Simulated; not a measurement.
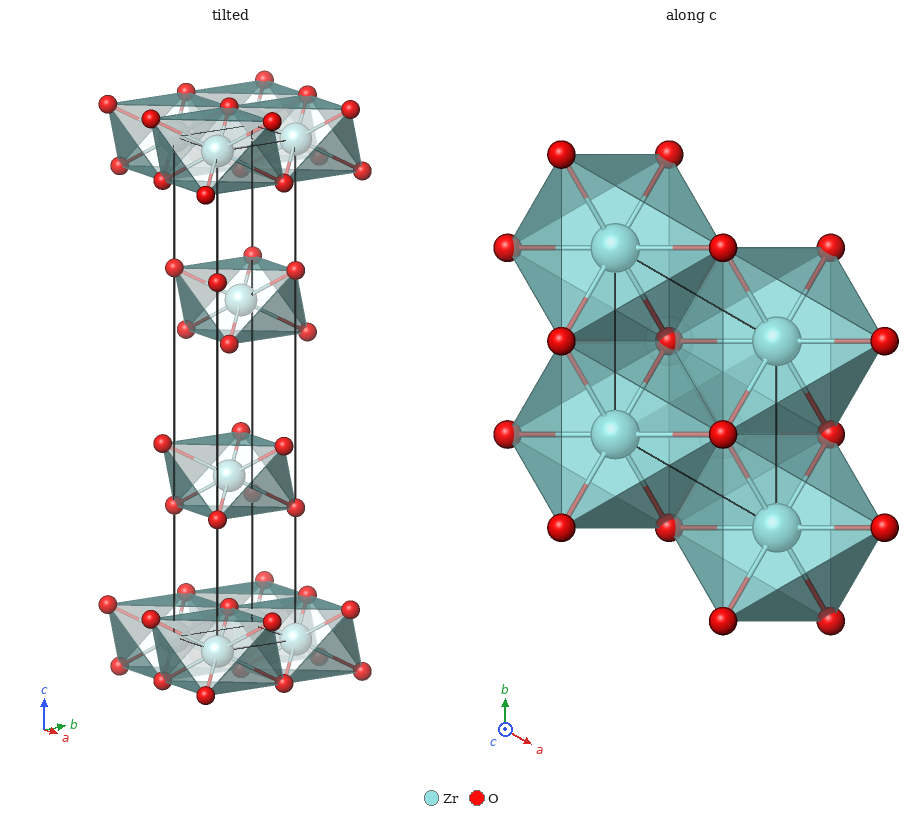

The structure above is drawn in polyhedral style and viewed slightly off an axis and along the c axis. The edges of the conventional unit cell are marked. Some atoms of the next cells are drawn as well. Cell: a = 3.29 Å, b = 3.29 Å, c = 13.50 Å, α = 90.00°, β = 90.00°, γ = 120.00°.

The cell started as a structure type filled with these elements by a generator (whether the compound takes this form wasn't checked). Earlier steps of the study may have refined or changed the cell and positions. A calculation with the program used it as input.

> Explain the picture.

It has the composition ZrO2. It is rhombohedral (trigonal R), space group R-3m (No. 166). Its structure type: cadmium chloride (CdCl₂) type. In the cell are 3 Zr, 6 O, which makes 3 formula units. The polyhedra are ZrO6 octahedra; they share edges. The neighbours of Zr are six O in a distorted octahedral arrangement at about 2.1 Å. About every O there are three Zr in a trigonal pyramidal arrangement at about 2.1 Å. Some metal-metal contacts may not be counted.

Level of theory and settings: DFT PBE, scalar-relativistic, plane waves, PAW, a cutoff energy of 420 eV, k-points about 0.19 Å⁻¹ apart, Gaussian smearing of 0.02 eV, no spin polarisation.

> Does it come out as a metal, or with a gap?

An insulator at this level, with a gap of 4.11 eV, indirect.

> State the Bader charges by element.

Zr +2.57 e; O -1.28 e.

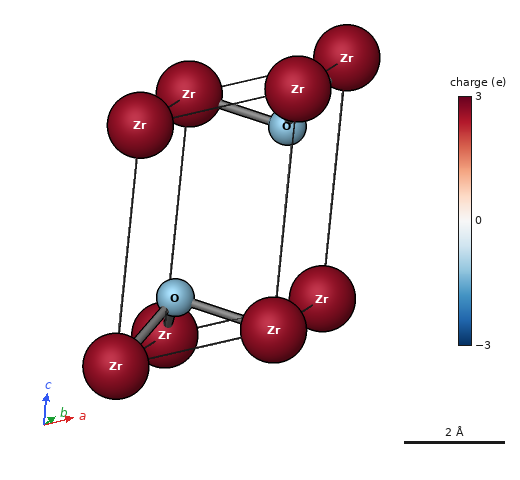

The atoms coloured by those charges. The run's cell of 3 atoms is drawn in a reduced setting, so axes and origin can differ from the first picture.

> Are forces and stress small enough to call this relaxed?

Yes. All forces vanish to within 0.01 eV/Å. The pressure is 0.0 GPa, close to zero.

Time and hardware: the PBE single point behind this (3 atoms in its input) took 45 s of wall time on one thread of Arm Neoverse V1, with a peak memory of 0.51 GiB. Command: `dft run input.yaml --threads 1 --pin off --max-ram 2560MiB --backend cpu --events-out ev --progress --plain --runs-dir out`. The host was shared, so the time is rough. The program was a development build.
